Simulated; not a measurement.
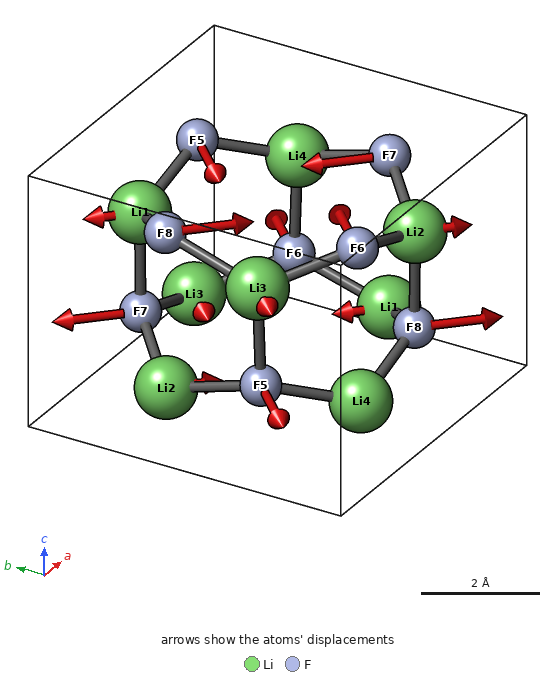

One vibrational mode of crystalline LiF (a generated structure) at the zone centre. Displacements are drawn as red arrows; their common scale and sign are arbitrary. The picture is a ball-and-stick view of the conventional cell (2 times the calculation's cell), seen from a free direction. Lengths and directions refer to the drawn axes.

Level of theory: DFT PBE, scalar-relativistic, plane waves, PAW. Set-up: plane-wave cutoff 420 eV; k-point mesh 6 × 6 × 6; occupations fixed; no spin polarisation.

Frequencies are those without the non-analytic (LO–TO) term.

### Describe the mode and give its frequency.

This is the A₂ mode at 174 cm⁻¹, optical level 2 of 16, counted from below, silent by symmetry (neither infrared- nor Raman-active). Atoms of one kind move against one another, with no net shift of any sublattice; it mainly bends the F–Li bonds; the kinetic energy is shared as F 93 %, Li 7 %.

The PBE phonon run behind this took 17 min of wall time on one thread of Arm Neoverse V1, with a peak memory of 1.3 GiB. Command: `dft run input.yaml --threads 1 --pin off --max-ram 2560MiB --backend cpu --events-out ev --progress --plain --runs-dir out`. The host was shared with other jobs. The program was a development build.
